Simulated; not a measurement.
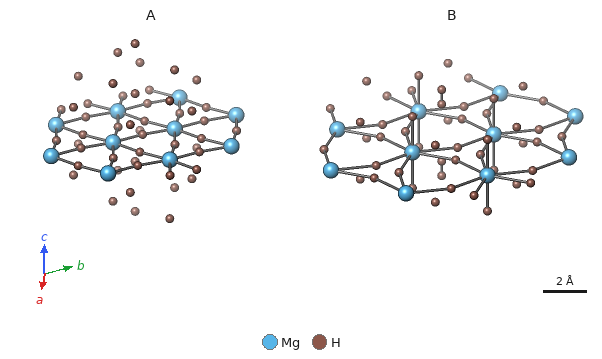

Two geometries of crystalline MgH$_{6}$ (a generated structure, set up in P-6m2) (coarse preliminary run), drawn at one scale. One is the start of a relaxation, the other its converged end. Style: ball-and-stick. Shown: the atoms within 5.0 Å of the atom that moves most (axes of the cell of the calculation), from a free direction.

Method: DFT PBE, scalar-relativistic, plane waves, PAW. Settings: plane-wave cutoff 420 eV; k-point mesh 6 × 6 × 4; occupations gaussian; smearing width 0.1 eV; no spin polarisation; cell and atoms relaxed; force threshold 0.04 eV/Å; at most 70 steps.

### Which geometry has the lower energy?

Structure B is the relaxed one. The largest moves relative to the cell, 0.65 Å, are those of H atoms. Mg stays in place. The volume changes by +5.9 %, with a = b 3.223 → 4.257 Å (+32.1 %), c 6.211 → 3.771 Å (−39.3 %). Among the contacts that change: H–H 2.637 → 0.766 Å, H–Mg 3.105 → 1.885 Å, H–Mg 1.617 → 2.182 Å. New near contacts form: H–H (2.64 → 0.77 Å), H–Mg (3.11 → 1.89 Å). Bond angles that change, for instance: H–Mg–H 170.9° → 154.5°, Mg–H–Mg 170.9° → 154.5°. The space group stays P-6m2 (No. 187). After 20 accepted moves (24 points after the start) the energy has fallen by 884 meV per atom. The largest force component goes from 0.46 to 0.009 eV/Å. The pressure goes from 13.14 to 0.06 GPa. The line search rejected the trial steps at points 16, 18 of the run, counted from 0. The SCF was repeated twice at an unchanged geometry on a basis and grid sized afresh for the cell, which shifted the energy by 19.1 meV per atom at most.

The PBE cell relaxation behind this (7 atoms in its input) needed 83 s of wall time on one thread of AMD EPYC (Zen 3), with a peak memory of 0.34 GiB. Launch command: `dft run input.yaml --threads 1 --pin off --max-ram 2560MiB --backend cpu --events-out ev --progress --plain --runs-dir out`. The host was shared with other jobs. The program was a development build.
